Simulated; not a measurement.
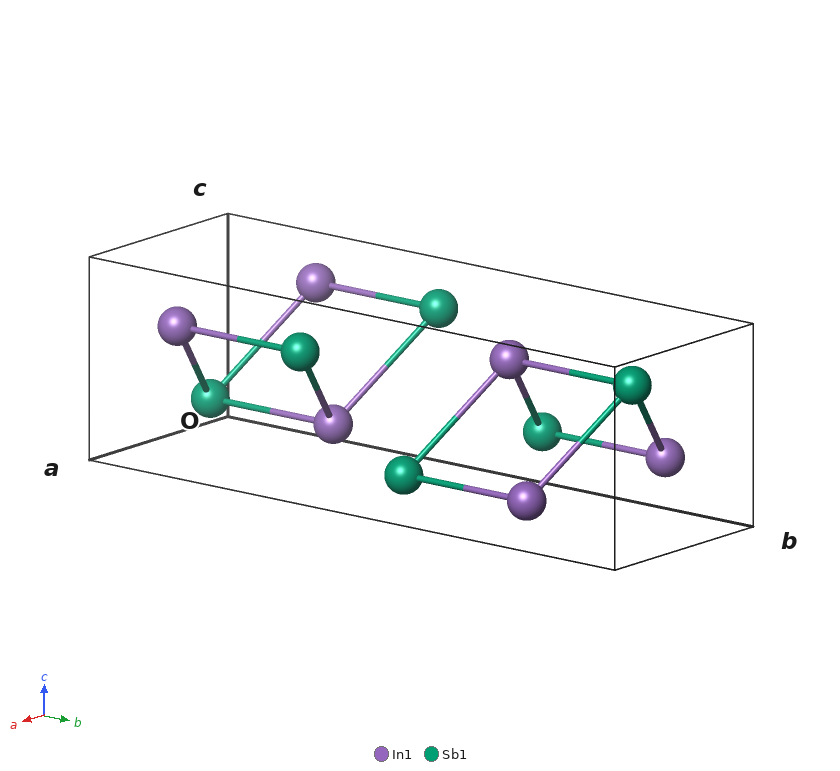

Crystal: InSb, the geometry relaxed with DFT PBE, scalar-relativistic, plane waves, PAW; the starting structure was generated, so it need not be a known form of this composition. One unit cell; atoms that symmetry makes equivalent share a colour (atoms on faces, edges and corners are repeated). Geometry calculated from the standardised cell; symmetry tolerance 0.002 Å.

a = 4.292 Å, b = 13.309 Å, c = 4.121 Å, α = 90.00°, β = 90.00°, γ = 90.00°; space group No. 63, Cmcm.

One atom of each site: In1 (0, 0.168, 3/4); Sb1 (0, 0.401, 3/4).

### Give the multiplicity, Wyckoff letter and site symmetry of each site.

| site | Wyckoff | symmetry |
| --- | --- | --- |
| In1 | 4c | m2m |
| Sb1 | 4c | m2m |

### How many free positional parameters does the structure have?

2: In1 1, Sb1 1.

The PBE cell relaxation behind this (4 atoms in its input) took 11 min on one thread (processor not recorded). The program was a development build.
